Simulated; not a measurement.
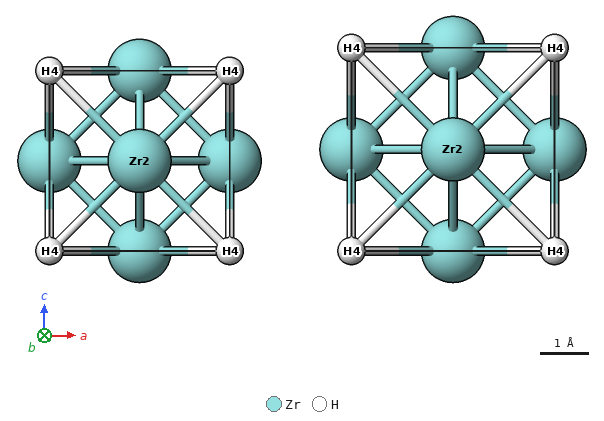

Two geometries of crystalline Zr$_{3}$H (built on the Cu3Au (L1_2)_221 type) (coarse preliminary run), drawn at one scale. One is the start of a relaxation, the other its converged end. Style: ball-and-stick. Shown: the cell of the calculation, along the b axis.

The calculation used DFT PBE, scalar-relativistic, plane waves, PAW. (plane-wave cutoff 420 eV; k-point mesh 4 × 4 × 4; occupations gaussian; smearing width 0.1 eV; no spin polarisation; cell and atoms relaxed; force threshold 0.04 eV/Å; at most 70 steps)

Question: Which geometry has the lower energy?

Answer: The right one is the relaxed one. Case: Cu3Au (L1_2) type (Pm-3m, No. 221). Over 4 accepted moves (5 points after the start) the energy falls by 2.742 eV per cell of the calculation. All forces vanish by symmetry, so only the cell relaxes. The pressure goes from 50.30 to 0.30 GPa. At 1 point the geometry stayed and the basis and grid were re-selected for the new cell (energy shift of 17.5 meV per cell of the calculation at most each time). No atom moves by more than 0.005 Å relative to the cell. Cell: a = b = c 3.770 → 4.248 Å (+12.7 %). Volume +43.1 %. Some distances before and after: H–Zr 2.665 → 3.004 Å, Zr–Zr 2.665 → 3.004 Å. The space group stays Pm-3m (No. 221).

Limits of the set-up: the k-point mesh may be coarse for a cell with partly filled bands.

Run time: the PBE cell relaxation behind this (4 atoms in its input) took 3.6 s of wall time on one thread of Intel Xeon 6975P-C (Granite Rapids), with a peak memory of 0.37 GiB. Launch command: `dft run input.yaml --threads 1 --pin off --max-ram 2560MiB --backend cpu --events-out ev --progress --plain --runs-dir out`. The host was shared, and the program was a development build.
